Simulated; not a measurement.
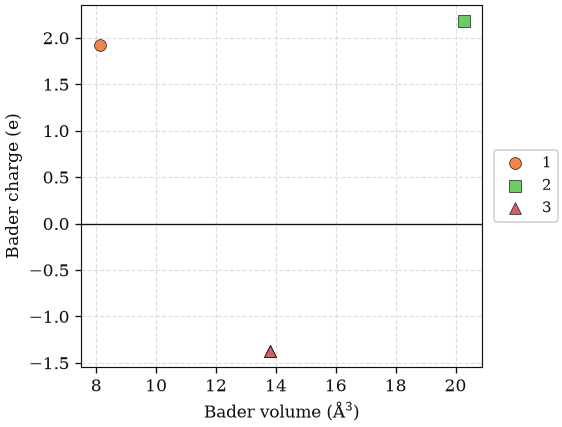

Bader charges of the atoms (positive: electrons lost), against the volumes of their basins.

System: LaVO3, space group Pm-3m (No. 221), 5 atoms in the cell.

Level of theory: DFT with r2SCAN, PAW plane waves, spin-polarised, 6×6×6 k mesh, 500 eV cutoff, Fermi-Dirac smearing of 0.1 eV.

**Which number is which element?**

1 is V; 2 is La; 3 is O. The Bader charges are La +2.18 e, V +1.92 e and O −1.37 e.

The structure was built from a prototype or by substitution, so it need not be a known phase. The cell is at −23 GPa in this functional.

Run time: the run behind this (5 atoms in its input) took 46 s of wall time on one thread (processor not recorded). The program was a development build.
